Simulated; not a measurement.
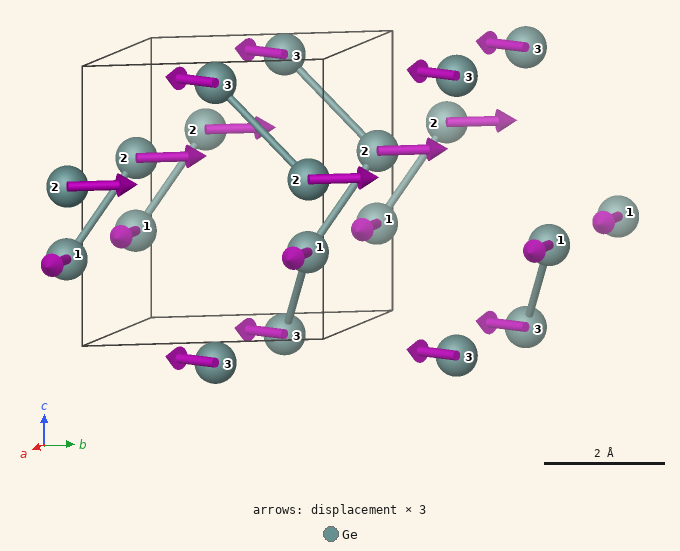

This is a relaxation of solid Ge (built on the trigonal selenium_152 type) (coarse preliminary run). The starting structure is drawn; purple arrows show the displacements (the part carried along by the change of the cell is left out), magnified 3 times.

A ball-and-stick model of the cell of the calculation, repeated 2 × 2 × 1 with one cell outlined, seen slightly off an axis.

Case: trigonal selenium type (P3_121, No. 152).

Method: DFT PBEsol, scalar-relativistic, plane waves, PAW.

Input
```yaml
crystal:
  lattice:
    - [4.1437142536, 0.0, 0.0]
    - [-2.0718571268, 3.5885618097, 0.0]
    - [0.0, 0.0, 4.701182531]
  atoms:
    - { symbol: Ge, position: [0.2254, 0.0, 0.3333333333] }
    - { symbol: Ge, position: [0.0, 0.2254, 0.6666666667] }
    - { symbol: Ge, position: [0.7746, 0.7746, 0.0] }
basis:
  ecutwfc: 420
kpoints:
  mp_grid: { grid: [6, 6, 4] }
hamiltonian:
  xc: pbesol
scf:
  occupations: { method: gaussian, width: 0.1 }
  lower_state_search: "off"
output:
  forces: true
  stress: true
  eigenvalues: true
relax:
  adjacent_minimum: "off"
  f_tol: 0.04
  max_steps: 70
  cell: { stress_tol: 0.4 }
```

What did the optimiser do to the structure, and how much energy did it gain?

Over 8 accepted moves (10 points after the start) the energy falls by 628 meV per atom. The largest force component goes from 3.6 to 0.0066 eV/Å. Pressure: 5.62 GPa at the start and 0.06 GPa at the end. The line search rejected the trial step at point 7 of the run, counted from 0. The SCF was repeated once at an unchanged geometry on a basis and grid sized afresh for the cell, which shifted the energy by 0.8 meV per atom at most. The largest moves relative to the cell, 0.40 Å, are those of Ge1, Ge2 and Ge3. Ge1 goes along +a. Cell: a = b 4.144 → 3.754 Å (−9.4 %), c 4.701 → 4.624 Å (−1.6 %). Volume −19.3 %. Some distances before and after: Ge1–Ge2 3.261 → 2.661 Å, Ge1–Ge2 (another image) 2.252 → 2.657 Å. Bond angles that change, for instance: Ge2–Ge1–Ge3 103.1° → 90.3°. The space group (tolerance 0.01 Å) goes from P3_121 (No. 152) to R-3m (No. 166).

Cost: the PBEsol cell relaxation behind this (3 atoms in its input) took 24 s of wall time on one thread (processor not recorded). The program was a development build.
